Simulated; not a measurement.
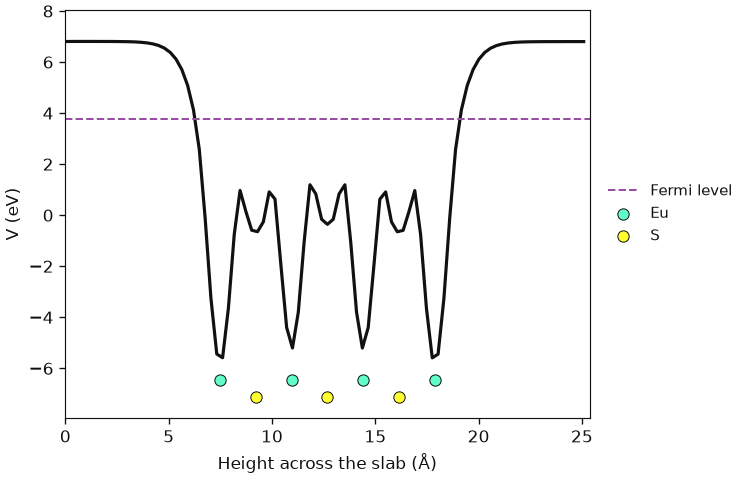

Plane-averaged electrostatic potential energy of an electron across the slab; circles at the bottom mark the heights of the atoms.

This input was run:

```
crystal:
  lattice:
    - [4.2330618779, 0.0, 0.0]
    - [-2.1165309389, 3.665939122, 0.0]
    - [0.0, 0.0, 25.3688416504]
  atoms:
    - { symbol: Eu, position: [0.3333333333, 0.6666666667, 0.295638252], spin: 7.56 }
    - { symbol: S, position: [0.6666666667, 0.3333333333, 0.3637588346] }
    - { symbol: Eu, position: [0.0, 0.0, 0.4318794173], spin: 7.56 }
    - { symbol: S, position: [0.3333333333, 0.6666666667, 0.5] }
    - { symbol: Eu, position: [0.6666666667, 0.3333333333, 0.5681205827], spin: 7.56 }
    - { symbol: S, position: [0.0, 0.0, 0.6362411654] }
    - { symbol: Eu, position: [0.3333333333, 0.6666666667, 0.704361748], spin: 7.56 }
basis:
  ecutwfc: 420
kpoints:
  mp_grid: { grid: [9, 9, 1] }
hamiltonian:
  xc: pbe
  hubbard: { sites: [{ species: Eu, l: f, u_eff: 6.0 }] }
scf:
  occupations: { method: gaussian, width: 0.05 }
  lower_state_search: "off"
output:
  forces: true
  eigenvalues: true
  hubbard: { sites: [{ species: Eu, l: f }] }
  populations: true
  write_density: true
  write_potential: true
  elf: true
  volumetric_format: npy
magnetization:
  spin_polarized: true
efield:
  axis: 3
  dipole_correction: true
  ramp_width: 0.04
```

Launched with:
```bash
dft run input.yaml --threads 4 --pin off --max-ram 10240MiB --backend cpu --events-out ev --progress --plain --runs-dir out
```

### Read off the work function of each face.

The work function is 3.04 eV on the top face and 3.05 eV on the bottom face. The two vacuum levels nearly agree, so the slab has next to no dipole along its normal.

### How thick are slab and vacuum?

The outermost atoms are 10.4 Å apart, which leaves 15.0 Å of vacuum in a cell 25.4 Å high.

The run may have settled in a state above the lowest, so this need not be the ground state. Spin-orbit coupling is left out, which matters for Eu.

Timing: the PBE+U single point behind this (7 atoms in its input) took 50 s on 4 threads of Arm Neoverse V2, with a peak memory of 1.3 GiB. The host was shared, and the program was a development build.
